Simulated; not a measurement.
Run report: Cd₂SeS, single-point calculation (part 2 of 2)

Continued. System: Cd₂SeS (P-4m2, 4 atoms in the cell). Method: DFT, HSE06, plane waves, PAW, no spin polarisation; cutoff 420 eV, 4×4×2 k-mesh, fixed occupations. The structure was built on a prototype by a generator; it need not be a known phase. The geometry comes from this level: r2SCAN.

Geometry of the input (Å; fractional positions):
```
4.2477  0.0000  0.0000
0.0000  4.2477  0.0000
0.0000  0.0000  6.0011
S  0.0000  0.0000  0.0000
Cd 0.0000  0.5000  0.7620
Se 0.5000  0.5000  0.5000
Cd 0.5000  0.0000  0.2380
```

```
hybrid outer 2: dexx = +7.250e-7 eV, tail = 5.26e-8 eV, Δε = 3.02e-3 eV (about 1.01e-4 eV left of the loop's levels), ΔF = 2.42e-3 eV/Å (tail 9.32e-4)
the search or the solves at the SCF's close seem to have found levels that the self-consistency loop had missed (the run counts 1). By its estimate they hold under 1e-12 electrons; where the run keeps them, the occupations were computed again with them
NSCF: frozen V_eff on 6 k-points
hybrid SCF converged: 2 outer / 12 inner (+2 warm-up), last move |dexx| = 7.25e-7 eV, tail = 5.26e-8 eV
Stability not checked: this state was not tested for a lower state beside it, because the functional holds exact exchange (a hybrid, or Hartree-Fock), whose exchange loop this test does not read (fock_operator; see scf.lower_state_search)
Free energy (F): -22892.282022 eV
Frozen-core exchange: fock
Harris-Foulkes:  -22892.282022 eV  (|F-HF|=1.60e-10)
Internal energy: -22892.282022 eV  (E = F + TS)
E sigma→0 (E₀):  -22892.282022 eV
Fermi energy:    6.325837 eV
--- Per-component energies (eV) ---
  E_band       = -1581.717901
  E_kinetic    = 1235.941158
  E_local      = -10609.545093  (includes V_loc(G=0)·N_el)
  E_nonlocal   = -499.214916
  E_hartree    = 4983.135629
  E_xc         = -443.327537
  E_vxc        = -499.221853  (∫ρ·V_xc dr)
  E_exx        = -256.226232  (= α·E_x^exact, valence–valence)
  E_paw        = -10543.408465  (= ΣΔE_a)
  E_vpaw       = -663.498755  (= ΣTr[D̂ρ^β])
  E_aug_tail   = -0.000537  (compensation charges beyond the density's cutoff)
  E_ewald      = -6757.267687
  E_core_change = -2.368339  (= ΣΔE_core)
  E_smearing   = -0.000000  (= −TS)
  E_closure    = -0.000002  (closes the sum)
  Σ components = -22892.282022   (vs F -22892.282022, Δ=-3.64e-12)
--- Forces (eV/Å), atoms counted from 1 ---
  atom   1  S      0.00000000    -0.00000000    -0.00000000
  atom   2  Cd    -0.00000000     0.00000000    -0.01011704
  atom   3  Se     0.00000000    -0.00000000    -0.00000000
  atom   4  Cd    -0.00000000     0.00000000     0.01011704
  max |Σ_I F_I| component: 6.94e-18 eV/Å
--- Stress (GPa, compression-positive) ---
        0.322927       0.000000       0.000000
        0.000000       0.322927       0.000000
        0.000000       0.000000       0.194216
  P = ⅓ Tr σ = 0.2800 GPa (2.800 kbar)
--- Band table (eV; the first three rows and the last of 12) ---
  k-point 0: bands = ["-100.2295", "-100.2295", "-59.9711", "-59.9711", "-59.9616", "-59.9616", "-59.9483", "-59.9483", "-43.6976", "-43.6976", "-43.6976", "-43.6850", "-43.6813", "-7.1895", "-6.6532", "-2.6895", "-2.6895", "-2.6859", "-2.4720", "-2.4113", "-2.4113", "-2.2907", "-2.2897", "-2.2238", "-1.8352", "2.1225", "4.3258", "4.3258", "6.2718", "6.3258", "6.3258", "8.0597", "10.5298", "11.3434", "13.6212", "13.6212"]
  k-point 1: bands = ["-100.2295", "-100.2295", "-59.9711", "-59.9711", "-59.9617", "-59.9616", "-59.9483", "-59.9483", "-43.6976", "-43.6976", "-43.6976", "-43.6850", "-43.6813", "-6.9710", "-6.8615", "-2.5830", "-2.5830", "-2.5364", "-2.5364", "-2.5089", "-2.4724", "-2.3177", "-2.2676", "-2.2528", "-2.2461", "3.7859", "3.7987", "4.9305", "4.9305", "5.5367", "5.5367", "10.6456", "10.6823", "11.7588", "11.9298", "15.2264"]
  k-point 2: bands = ["-100.2295", "-100.2295", "-59.9711", "-59.9711", "-59.9616", "-59.9616", "-59.9483", "-59.9483", "-43.6976", "-43.6976", "-43.6976", "-43.6850", "-43.6813", "-7.0457", "-6.6610", "-2.6517", "-2.6275", "-2.5408", "-2.5099", "-2.4550", "-2.3621", "-2.2994", "-2.2790", "-2.2545", "-1.7452", "2.2049", "3.6294", "4.4429", "4.6589", "5.5845", "6.1612", "9.7101", "11.2347", "12.5919", "13.1293", "14.0094"]
  k-point 11: bands = ["-100.2295", "-100.2295", "-59.9712", "-59.9709", "-59.9616", "-59.9616", "-59.9486", "-59.9481", "-43.6976", "-43.6976", "-43.6976", "-43.6851", "-43.6812", "-6.7220", "-6.5932", "-2.5208", "-2.4859", "-2.4859", "-2.4528", "-2.3272", "-2.3272", "-2.2811", "-2.2811", "-1.7230", "-1.6963", "2.2308", "2.2308", "3.9005", "3.9965", "3.9965", "4.1399", "12.4733", "12.5911", "12.6273", "12.6273", "14.1631"]
```

File bands.tsv:
```
# k_distance	band_0	band_1	band_2	band_3	band_4	band_5	band_6	band_7	band_8	band_9	band_10	band_11	band_12	band_13	band_14	band_15	band_16	band_17	band_18	band_19	band_20	band_21	band_22	band_23	band_24	band_25	band_26	band_27	band_28	band_29	band_30	band_31	band_32	band_33	band_34	band_35
# fermi_ev = 6.325837
# lock_threshold_ev = 1e-6
# [0, 0, 0] at k_distance = 0.000000
# [0, 0.5, 0] at k_distance = 0.739590
# [0.5, 0.5, 0] at k_distance = 1.479180
# [0, 0, 0.5] at k_distance = 2.648815
# [0, 0.5, 0.5] at k_distance = 3.388405
# [0.5, 0.5, 0.5] at k_distance = 4.127996
# levels_relative_to = fermi_ev
# free_energy_ev = -22892.282022
# largest_residual_norms_ev = 1.682e-4 2.014e-4 7.005e-5 7.058e-5 5.680e-5 7.814e-5 6.500e-5 6.961e-5 8.259e-5 9.258e-5 9.545e-5 8.165e-5 9.664e-5 4.210e-4 4.857e-4 1.202e-3 1.229e-3 1.567e-3 1.278e-3 1.984e-3 1.954e-3 2.519e-3 2.519e-3 1.533e-3 2.547e-3 5.332e-4 7.061e-4 7.224e-4 7.375e-4 1.114e-3 9.149e-4 1.083e-3 1.040e-3 1.151e-3 1.058e-3 1.232e-3
0.000000	-106.555333	-106.555300	-66.296914	-66.296914	-66.287485	-66.287483	-66.274178	-66.274178	-50.023411	-50.023411	-50.023396	-50.010865	-50.007131	-13.515307	-12.979008	-9.015352	-9.015352	-9.011748	-8.797845	-8.737111	-8.737111	-8.616527	-8.615509	-8.549609	-8.161035	-4.203332	-2.000071	-2.000071	-0.054030	0.000000	0.000000	1.733882	4.203968	5.017560	7.295334	7.295334
0.739590	-106.555346	-106.555346	-66.296948	-66.296920	-66.287476	-66.287472	-66.274202	-66.274182	-50.023424	-50.023424	-50.023414	-50.010887	-50.007095	-13.168955	-13.049924	-8.902982	-8.892786	-8.873825	-8.862416	-8.629390	-8.628861	-8.627688	-8.614564	-8.388324	-8.307204	-3.819284	-3.599291	-2.170901	-2.073798	-1.142728	-0.522621	4.943129	5.091875	6.671304	7.138685	7.392218
1.479180	-106.555293	-106.555293	-66.296898	-66.296893	-66.287439	-66.287439	-66.274190	-66.274120	-50.023431	-50.023431	-50.023415	-50.010918	-50.007036	-13.046625	-12.916593	-8.799898	-8.799898	-8.756787	-8.735855	-8.735855	-8.715024	-8.553019	-8.553019	-8.210802	-8.135382	-4.224335	-4.224335	-2.150191	-1.933779	-1.933779	-1.749910	3.978680	4.382814	5.027287	5.027287	10.048744
2.648815	-106.555346	-106.555332	-66.296921	-66.296921	-66.287580	-66.287425	-66.274183	-66.274183	-50.023423	-50.023406	-50.023406	-50.010869	-50.007132	-13.296838	-13.187302	-8.908831	-8.908831	-8.862212	-8.862212	-8.834702	-8.798195	-8.643543	-8.593430	-8.578665	-8.571919	-2.539960	-2.527149	-1.395301	-1.395301	-0.789115	-0.789115	4.319739	4.356449	5.432960	5.604003	8.900534
3.388405	-106.555341	-106.555340	-66.296936	-66.296930	-66.287493	-66.287480	-66.274194	-66.274193	-50.023425	-50.023417	-50.023410	-50.010890	-50.007093	-13.166291	-13.046822	-8.929808	-8.919628	-8.902753	-8.899984	-8.595182	-8.589884	-8.589733	-8.585943	-8.294154	-8.219632	-4.686183	-4.462451	-1.125566	-0.859954	-0.759469	-0.493777	3.535349	3.766746	7.634801	7.669116	7.847177
4.127996	-106.555323	-106.555323	-66.297062	-66.296756	-66.287472	-66.287472	-66.274412	-66.273925	-50.023429	-50.023428	-50.023428	-50.010917	-50.007040	-13.047849	-12.919076	-8.846645	-8.811710	-8.811710	-8.778638	-8.652994	-8.652994	-8.606944	-8.606944	-8.048847	-8.022170	-4.095040	-4.095040	-2.425303	-2.329299	-2.329299	-2.185925	6.147431	6.265236	6.301448	6.301448	7.837219
```

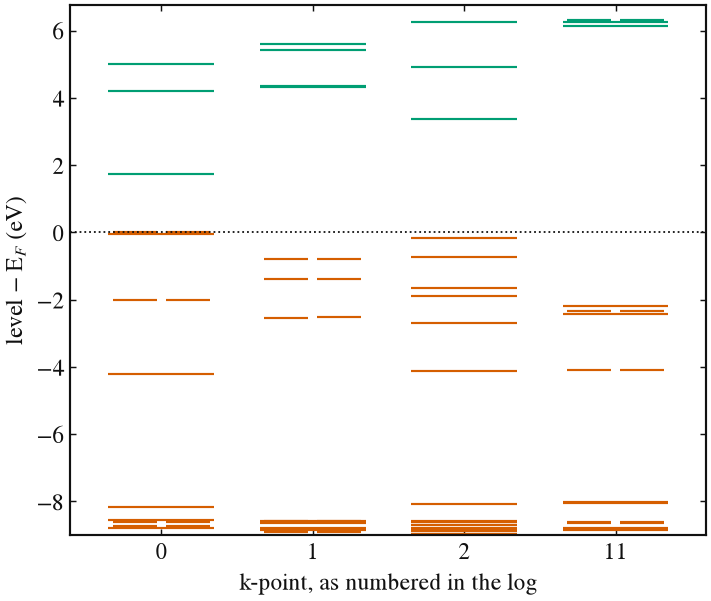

Fig. 1: Kohn–Sham levels near the Fermi level (dotted) at the few k-points that the log prints; levels within 0.02 eV of each other stand side by side. Among these points the highest filled and lowest empty levels are 1.73 eV apart, which is the gap on the mesh.

The HSE06 single point behind this (4 atoms in its input) took 28 s of wall time on 4 threads of Arm Neoverse V2, with a peak memory of 1.4 GiB. The command was `dft run input.yaml --threads 4 --pin off --max-ram 3686MiB --backend cpu --events-out ev --progress --plain --runs-dir out`. The host was shared, so the time is rough. The program was a development build.
